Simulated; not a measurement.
## Geometry relaxation, with input and output: Be31LiS32 (charge +1) (part 3 of 3)

Be31LiS32 (defect cell, 64 atoms in the cell, total charge +1); DFT, PBEsol, PAW, plane waves; cutoff 420 eV, 1×1×1 k-mesh, Fermi–Dirac smearing of 0.01 eV.

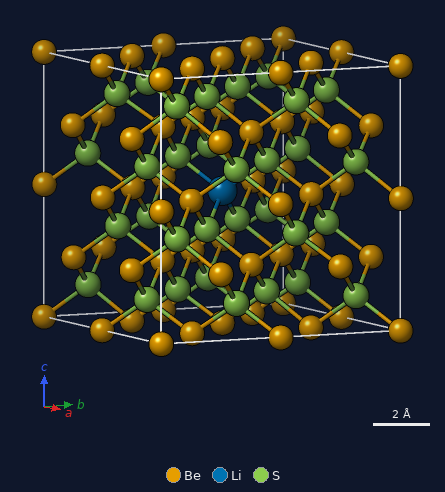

Figure 1. The structure as given in the input (ball-and-stick view of the cell of the calculation, seen at an oblique angle).

## Output, continued
```
  k-point 0 ↑: bands = ["-37.5932", "-8.2861", "-7.8605", "-7.8604", "-7.7587", "-7.4630", "-7.4629", "-7.3577", "-7.1231", "-7.0930", "-7.0929", "-7.0088", "-6.8631", "-6.8630", "-6.8423", "-6.8211", "-6.7972", "-6.7970", "-6.7172", "-6.7170", "-6.5611", "-6.5232", "-6.5231", "-6.4110", "-6.3913", "-6.3913", "-6.3539", "-6.3366", "-6.3165", "-6.3164", "-6.2498", "-6.2496", "-6.0017", "-0.3159", "-0.3158", "-0.2774", "0.1367", "0.1872", "0.1873", "0.3491",
      "0.4412", "0.4412", "0.4656", "0.4807", "0.4924", "0.4926", "0.5281", "0.5282", "0.5384", "0.5577", "0.5800", "0.5801", "0.6705", "0.6705", "0.9471", "1.3183", "1.3184", "1.3426", "1.3427", "1.3574", "1.4615", "1.5362", "1.6003", "1.6004", "1.6373", "1.6375", "1.7673", "1.8837", "1.8838", "2.0382", "2.1870", "2.1870", "2.2782", "2.5080", "2.5338", "2.5338", "2.5566", "2.5567", "2.5962", "2.6159",
      "2.6210", "2.6211", "2.6368", "2.6368", "2.7403", "2.7404", "2.7430", "2.8009", "2.8925", "2.8927", "3.0276", "3.0916", "3.0916", "3.2718", "3.2840", "3.3725", "3.3726", "3.4764", "3.4765", "3.5305", "3.5306", "3.5462", "3.5949", "3.6339", "3.6353", "3.6354", "3.6826", "3.6827", "3.7557", "3.7558", "3.8543", "3.9415", "3.9894", "4.0284", "4.0285", "4.1982", "4.2595", "4.2596", "4.2785", "4.3954",
      "4.3955", "4.5020", "4.5022", "4.6386", "4.7670", "4.8019", "4.8020", "5.1577", "5.1578", "8.9333", "8.9334", "8.9705", "9.7101", "9.7103", "9.7391", "10.3856", "10.3857", "10.4189", "10.5088", "10.5089", "10.5209", "10.5408", "10.5410", "10.5838", "10.6199", "10.6201", "10.6312", "10.7791", "10.8423", "10.8612", "10.8613", "10.9000", "10.9029", "10.9033", "11.1072", "11.1715", "11.1716", "11.1766", "11.2677", "11.2678",
      "11.3279", "11.3280", "11.3742", "11.4507", "11.4511", "11.5974", "11.6514", "11.6516", "11.8473", "11.9054", "11.9055", "11.9894", "12.0094", "12.0260", "12.0262", "12.0403", "12.0516", "12.0519", "12.1142", "12.1144", "12.1726", "12.1782", "12.1784", "12.2109", "12.2111", "12.2654", "12.2655", "12.3319", "12.5199", "12.5595", "12.6145", "12.6149", "12.6348"]
  k-point 0 ↓: bands = ["-37.5835", "-8.2398", "-7.8104", "-7.8103", "-7.7184", "-7.4129", "-7.4128", "-7.3096", "-7.0702", "-7.0411", "-7.0410", "-6.9623", "-6.8106", "-6.8106", "-6.7864", "-6.7721", "-6.7614", "-6.7612", "-6.6544", "-6.6543", "-6.5160", "-6.4694", "-6.4694", "-6.3570", "-6.3399", "-6.3399", "-6.2872", "-6.2821", "-6.2820", "-6.2444", "-6.1336", "-6.1333", "-5.9577", "-0.2807", "-0.2806", "-0.2422", "0.1555", "0.2061", "0.2061", "0.3690",
      "0.4825", "0.4825", "0.5033", "0.5090", "0.5372", "0.5374", "0.5587", "0.5588", "0.5724", "0.5886", "0.6163", "0.6164", "0.7062", "0.7062", "1.0122", "1.3452", "1.3453", "1.3801", "1.3802", "1.3925", "1.4916", "1.5745", "1.6330", "1.6331", "1.6821", "1.6822", "1.8022", "1.9311", "1.9311", "2.0889", "2.2133", "2.2134", "2.3160", "2.5560", "2.5783", "2.5783", "2.5981", "2.5982", "2.6311", "2.6465",
      "2.6563", "2.6563", "2.6795", "2.6795", "2.7812", "2.7866", "2.7868", "2.8488", "2.9547", "2.9549", "3.0694", "3.1431", "3.1431", "3.3331", "3.3433", "3.4249", "3.4250", "3.5086", "3.5087", "3.5578", "3.5579", "3.5721", "3.6472", "3.6619", "3.6763", "3.6764", "3.7197", "3.7198", "3.7981", "3.7982", "3.9475", "3.9983", "4.0303", "4.0920", "4.0920", "4.2534", "4.3107", "4.3108", "4.3543", "4.4398",
      "4.4399", "4.5565", "4.5567", "4.6995", "4.7896", "4.9009", "4.9009", "5.2810", "5.2811", "8.9490", "8.9491", "8.9871", "9.7261", "9.7262", "9.7550", "10.4017", "10.4018", "10.4348", "10.5309", "10.5310", "10.5394", "10.5602", "10.5604", "10.6053", "10.6392", "10.6395", "10.6485", "10.7937", "10.8519", "10.8797", "10.8797", "10.9150", "10.9259", "10.9262", "11.1351", "11.1944", "11.1944", "11.1945", "11.2887", "11.2888",
      "11.3504", "11.3505", "11.3957", "11.4770", "11.4774", "11.6186", "11.6712", "11.6713", "11.8780", "11.9324", "11.9325", "12.0119", "12.0309", "12.0464", "12.0466", "12.0613", "12.0754", "12.0757", "12.1387", "12.1389", "12.1919", "12.1999", "12.2001", "12.2355", "12.2357", "12.2899", "12.2900", "12.3575", "12.5424", "12.5874", "12.6392", "12.6396", "12.6629"]
--- Relaxed structure (7 steps of the walk, 6 accepted, 0 SCFs on fresh bases) ---
  F+E_penalty+E_count = -31394.40130544 eV   max|allowed force component| = 6.033e-3 eV/Å
  atoms:
    - { symbol: Be, position: [0.00020793156990371337, 1.0008262326677015, 1.0006069298558837] }
    - { symbol: Be, position: [0.999453513368469, 8.071945235834964e-5, 0.5021459020623287] }
    - { symbol: Be, position: [-0.000552239955582203, 0.5023491659842954, 0.9998552932769879] }
    - { symbol: Be, position: [9.066802206438006e-8, 0.5003521319557211, 0.5001309045223826] }
    - { symbol: Be, position: [0.5017440523754987, 1.000096081641152, 0.9998684840002415] }
    - { symbol: Be, position: [0.4997394336754399, 0.0005739463692284537, 0.5001313140070589] }
    - { symbol: Be, position: [0.4997389991661902, 0.5003522188855961, 0.00035922134011564806] }
    - { symbol: Be, position: [0.2503657380542707, 0.2509660434529846, 1.0009310276042322] }
    - { symbol: Be, position: [0.2478720013573246, 0.24846144877446955, 0.5006063898652738] }
    - { symbol: Be, position: [0.25028825171534885, 0.7503329620963803, -8.187818191734828e-5] }
    - { symbol: Be, position: [0.24894886881233852, 0.752348453827315, 0.5014023745743423] }
    - { symbol: Be, position: [0.7497318850925754, 0.2508975487656307, -6.0385214770197326e-5] }
    - { symbol: Be, position: [0.7517350903347515, 0.24956152771021053, 0.5013936722393758] }
    - { symbol: Be, position: [0.7502398606806034, 0.7508441469193989, 1.0000927995788225] }
    - { symbol: Be, position: [0.7506853326533997, 0.751251506388429, 0.5030436274471416] }
    - { symbol: Be, position: [0.25035059267536947, 0.0011259657701714958, 0.2507420228294678] }
    - { symbol: Be, position: [0.25028701627756, 1.0001164284972364, 0.7501110165492725] }
    - { symbol: Be, position: [0.2478568195802038, 0.5008003629195341, 0.2482309984273161] }
    - { symbol: Be, position: [0.24895260912434036, 0.5015990008215756, 0.752110515231782] }
    - { symbol: Be, position: [0.7497266020727894, 0.00012897308061322898, 0.25068379359308784] }
    - { symbol: Be, position: [0.7502459737629406, 0.00028678014317679143, 0.7506203345526503] }
    - { symbol: Be, position: [0.7517249878855226, 0.5015995779908619, 0.2493386472800896] }
    - { symbol: Be, position: [0.7506801907437431, 0.5032284163194477, 0.7510484907242884] }
    - { symbol: Be, position: [0.0005275771956727964, 0.25096079406851435, 0.2507735599819344] }
    - { symbol: Be, position: [0.9995340795291371, 0.2508951517924217, 0.7501532209027102] }
    - { symbol: Be, position: [0.9995225670284588, 0.7503393261794201, 0.25068090399469317] }
    - { symbol: Be, position: [0.9997110525592627, 0.7508326809926228, 0.7506379827648725] }
    - { symbol: Be, position: [0.5002283512985759, 0.24849372316412086, 0.24829995563615298] }
    - { symbol: Be, position: [0.5010278066271628, 0.24950397382912837, 0.7521422440461962] }
    - { symbol: Be, position: [0.5010232048047224, 0.7523469315521352, 0.24932526095583502] }
    - { symbol: Be, position: [0.5026850652342258, 0.7512659286939724, 0.7510876424755372] }
    - { symbol: Li, position: [0.4996384982282141, 0.5004949779200598, 0.5002497726162708] }
    - { symbol: S, position: [0.12496402669161566, 0.12558736954408867, 0.12537807738286064] }
    - { symbol: S, position: [0.12310641284824433, 0.12372235523584549, 0.6262063882818267] }
    - { symbol: S, position: [0.12309600093097037, 0.626400117436979, 0.12349503401675482] }
    - { symbol: S, position: [0.12465927430377098, 0.6256912767117375, 0.6254757363767431] }
    - { symbol: S, position: [0.6257890261166866, 0.12373363494436736, 0.12352796321428128] }
    - { symbol: S, position: [0.6251117928905053, 0.12520415466180534, 0.625460135455532] }
    - { symbol: S, position: [0.6250903840824155, 0.6256942702795252, 0.12502047315996287] }
    - { symbol: S, position: [0.6320246018352078, 0.6325837081130099, 0.6324029703911579] }
    - { symbol: S, position: [0.3750423019288968, 0.3756388000235413, 0.1252276651896371] }
    - { symbol: S, position: [0.3634674965222981, 0.3639939636620303, 0.6357992448668499] }
    - { symbol: S, position: [0.37390212852060806, 0.8772846767778198, 0.12372949891849566] }
    - { symbol: S, position: [0.3754006608313745, 0.8755746844589087, 0.6255827986738155] }
    - { symbol: S, position: [0.8766680365831669, 0.37451674387151623, 0.12376248797542286] }
    - { symbol: S, position: [0.8750399418794038, 0.375996193390934, 0.6255731610849251] }
    - { symbol: S, position: [0.8750265218206421, 0.875658666666434, 0.12538284816955508] }
    - { symbol: S, position: [0.8763488879875102, 0.8769428767096454, 0.6258854321750006] }
    - { symbol: S, position: [0.3750367676826567, 0.1254259698085099, 0.3754349327857247] }
    - { symbol: S, position: [0.3738942642920358, 0.12394917350478724, 0.8770742964667991] }
    - { symbol: S, position: [0.3634297097445855, 0.6360070007473309, 0.36377646251817225] }
    - { symbol: S, position: [0.37539709317327963, 0.6257931390924147, 0.8753787929318594] }
    - { symbol: S, position: [0.876660336546871, 0.12396094919818393, 0.3743202671759555] }
    - { symbol: S, position: [0.8750369561600567, 0.12558873244150004, 0.8754535379282393] }
    - { symbol: S, position: [0.8750363199178718, 0.6257797710126148, 0.37578160228438634] }
    - { symbol: S, position: [0.8763461991301955, 0.6260935108208803, 0.8767379841514372] }
    - { symbol: S, position: [0.12484553901428898, 0.3756376823927433, 0.3754316898736708] }
    - { symbol: S, position: [0.12336139244550236, 0.3745167598647055, 0.8770750961935079] }
    - { symbol: S, position: [0.1233402762219315, 0.8772720516731578, 0.37430371589704764] }
    - { symbol: S, position: [0.12498167106770681, 0.8756533766740674, 0.8754361078281581] }
    - { symbol: S, position: [0.6353217713174018, 0.3641214972741713, 0.3639127792248981] }
    - { symbol: S, position: [0.6251783233403491, 0.37598818410173257, 0.8753962386870272] }
    - { symbol: S, position: [0.6251996650000596, 0.8756000423087138, 0.3758004970911626] }
    - { symbol: S, position: [0.6254934149754308, 0.8769605379704114, 0.8767670440894723] }
--- Löwdin populations: 64 sites ---
  site symbol       q [e]    m [muB]
     0     Be      0.5958    -0.0011
     1     Be      0.5951    -0.0011
     2     Be      0.5951    -0.0011
     3     Be      0.5948    -0.0007
     4     Be      0.5951    -0.0011
     5     Be      0.5948    -0.0007
     6     Be      0.5948    -0.0007
     7     Be      0.5949    -0.0014
     8     Be      0.5906    -0.0016
     9     Be      0.5954    -0.0012
    10     Be      0.5932    -0.0017
    11     Be      0.5954    -0.0012
    12     Be      0.5933    -0.0017
    13     Be      0.5954    -0.0008
    14     Be      0.5921    -0.0005
    15     Be      0.5949    -0.0014
    16     Be      0.5954    -0.0012
    17     Be      0.5906    -0.0016
    18     Be      0.5932    -0.0017
    19     Be      0.5954    -0.0012
    20     Be      0.5954    -0.0008
    21     Be      0.5933    -0.0017
    22     Be      0.5921    -0.0005
    23     Be      0.5949    -0.0014
    24     Be      0.5954    -0.0012
    25     Be      0.5954    -0.0012
    26     Be      0.5954    -0.0008
    27     Be      0.5906    -0.0016
    28     Be      0.5932    -0.0017
    29     Be      0.5932    -0.0017
    30     Be      0.5921    -0.0005
    31     Li      2.4111    -0.0026
    32      S      7.0451     0.0539
    33      S      7.0405     0.0582
    34      S      7.0405     0.0582
    35      S      7.0488     0.0381
    36      S      7.0406     0.0581
    37      S      7.0488     0.0381
    38      S      7.0488     0.0381
    39      S      7.0954     0.0383
    40      S      7.0542     0.0275
    41      S      6.9880     0.2056
    42      S      7.0243     0.0840
    43      S      7.0533     0.0305
    44      S      7.0244     0.0838
    45      S      7.0534     0.0305
    46      S      7.0469     0.0509
    47      S      7.0595     0.0272
    48      S      7.0542     0.0275
    49      S      7.0243     0.0839
    50      S      6.9880     0.2057
    51      S      7.0534     0.0305
    52      S      7.0244     0.0838
    53      S      7.0470     0.0509
    54      S      7.0534     0.0305
    55      S      7.0595     0.0272
    56      S      7.0542     0.0275
    57      S      7.0243     0.0839
    58      S      7.0243     0.0839
    59      S      7.0470     0.0509
    60      S      6.9879     0.2056
    61      S      7.0533     0.0305
    62      S      7.0534     0.0305
    63      S      7.0595     0.0272
  spilling = 0.038485 (of n_electrons = 256.000000)
```

Time and hardware: a run of the PBEsol relaxation behind this (64 atoms in its input) took 6.5 s of wall time on one NVIDIA GB200 GPU, with 8 threads of Arm Neoverse V2. The command was `dft run in.yaml --threads 8 --pin off --max-ram 118750MiB --runs-dir r --events-out ev --progress --plain --backend cuda --devices 0, --max-vram 170GiB`. The host was shared, so the time is rough. The program was a development build.
